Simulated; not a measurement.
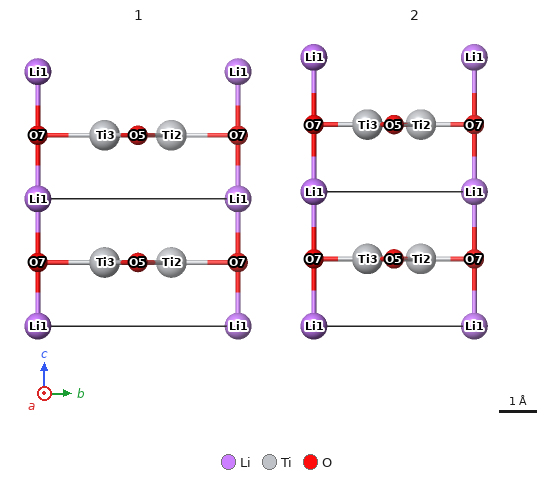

Two geometries of a crystal of LiTi$_{2}$O$_{4}$ (a generated structure, set up in P6/mmm) (coarse preliminary run), drawn at one scale. One is the start of a relaxation, the other its converged end. The picture is a ball-and-stick view of the cell of the calculation, repeated 1 × 1 × 2 with one cell outlined, seen along the a axis.

The calculation used an electronic-structure code, DFT PBE, scalar-relativistic, plane waves, PAW. Settings: plane-wave cutoff 420 eV; k-point mesh 6 × 6 × 6; occupations gaussian; smearing width 0.1 eV; collinear spin; cell and atoms relaxed; force threshold 0.04 eV/Å; at most 70 steps.

Q: Which geometry has the lower energy?

A: Structure 1 is the relaxed one. Over 9 accepted moves (11 points after the start) the energy falls by 20.635 eV per cell of the calculation. All forces vanish by symmetry, so only the cell relaxes. The pressure goes from 145.37 to 0.08 GPa. At 2 points the geometry stayed and the basis and grid were re-selected for the new cell (energy shift of 1.131 eV per cell of the calculation at most each time). The atoms keep their places relative to the cell (all moves are under 0.005 Å). The volume changes by +47.4 %, with a = b 5.031 → 6.277 Å (+24.8 %), c 3.648 → 3.454 Å (−5.3 %). Some distances before and after: Ti–Ti 2.905 → 3.624 Å, O–Ti 1.452 → 1.812 Å, Li–O 1.824 → 1.727 Å. The space group stays P6/mmm (No. 191). The program noted that the starting moments weren't kept. The run may lie on a higher electronic state than the lowest, so the end point isn't shown to be the ground-state structure. Cost: 3.8 min on 1 thread of Intel(R) Xeon(R) Platinum 8488C (Sapphire Rapids), on a shared host, peak memory 0.58 GiB.
